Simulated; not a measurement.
```yaml
crystal:
  lattice:
    - [6.32953, 0.00082, 0.00005]
    - [0.00082, 6.32953, 0.00005]
    - [0.00003, 0.00003, 3.45000]
  atoms:
    - { symbol: Y, position: [0.00000, 0.99994, 0.00003] }
    - { symbol: Y, position: [0.50000, 0.49994, 0.50003] }
    - { symbol: Y, position: [0.99994, 0.50000, 0.25003] }
    - { symbol: Y, position: [0.49994, 0.00000, 0.75003] }
```

Space group I4₁/amd (the run itself found C2/c); set up as Y, beta-Sn type; a generated structure, not necessarily the stable one; a base cell at its own volume.

The calculation used an electronic-structure code, DFT, RPBE, plane waves (420 eV) with PAW, scalar-relativistic.

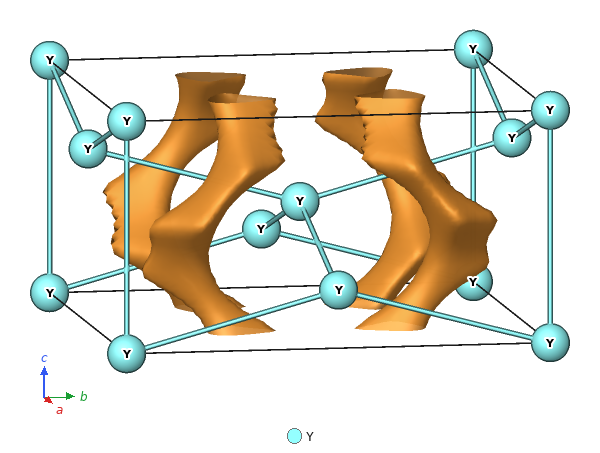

Y. Isosurface of the electron localisation function at 0.6 (orange), seen slightly off an axis. Core shells and regions of very low density are left out. Sticks mark near contacts.

**What do the ELF domains correspond to?**

At this value the surface marks out channels that run through the cell in one direction, counted in one cell of 4 atoms. Regions shared between cells count once. There are no localised bonds or lone pairs at this value.

Values along some short contacts:
Y–Y (3.28 Å): the ELF is about 0.10 at the midpoint: no localised pair shows between them. Y–Y (3.45 Å): the ELF is about 0.15 at the midpoint; no shared electron pair shows on this line.

**Metal or insulator at this level of theory?**

It is metallic or semimetallic at this level of theory: no gap opens.

Time and hardware: the RPBE equation of state behind this (2 atoms in its input) took 11 s of wall time on 2 threads of Intel Xeon Platinum 8259CL (Skylake/Cascade Lake). The host was shared, and the program was a development build.
